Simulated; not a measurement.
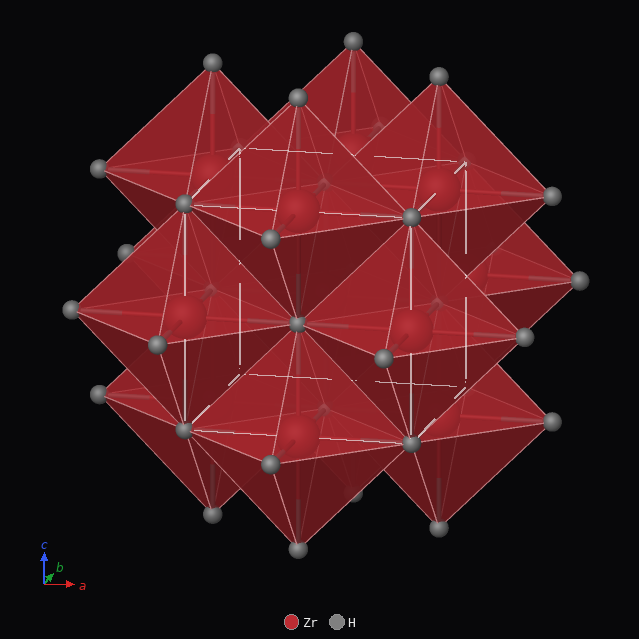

We look at a polyhedral model of the crystal slightly off an axis. Atoms at the boundary of the conventional unit cell (the box) are drawn once for each face, edge or corner they touch. Some neighbours outside the box are added.

ZrH, rock salt (NaCl type), space group Fm-3m (No. 225), a = 4.596 Å, b = 4.596 Å, c = 4.596 Å, α = 90.00°, β = 90.00°, γ = 90.00°. The structure was taken from a structure type filled with these elements by a generator (whether the compound takes this form wasn't checked). Earlier steps of the study, as a rule a relaxation of our own, may have changed the cell and positions, so they can lie some per cent off the listed ones. It went into a calculation with the program.

This one geometry was computed with an electronic-structure code (DFT, plane waves, PAW) at three levels of theory: LDA, PBE and r2SCAN.

### Which level gives the highest pressure at this volume, and what does that say about its equilibrium volume?

Highest: PBE (0.0 GPa) and r2SCAN (-0.5 GPa), which points to the largest equilibrium volume. Lowest, with the smallest volume: LDA (-6.8 GPa). Levels within 0.5 GPa of each other can't be told apart.

### How does the band gap change with the level of theory?

All levels give a metal.

### Collect the results in a table.

| level | cutoff (eV) | k-mesh of the run's cell | gap (eV) | pressure (GPa) |
| --- | --- | --- | --- | --- |
| LDA | 420 | 20×20×20 | metal | -6.8 |
| PBE | 420 | 20×20×20 | metal | 0.0 |
| r2SCAN | 500 | 20×20×20 | metal | -0.5 |

Gaps are taken on the k-mesh, the band path or extra points of each run.

Wall times with 2 atoms in the input: PBE single point, 18 s; LDA single point, 20 s; r2SCAN single point, 34 s. They ran on one thread of Arm Neoverse V1. Launch command: `dft run input.yaml --threads 1 --pin off --max-ram 2560MiB --backend cpu --events-out ev --progress --plain --runs-dir out`. This isn't a like-for-like benchmark. The hosts were shared with other jobs. The program was a development build.
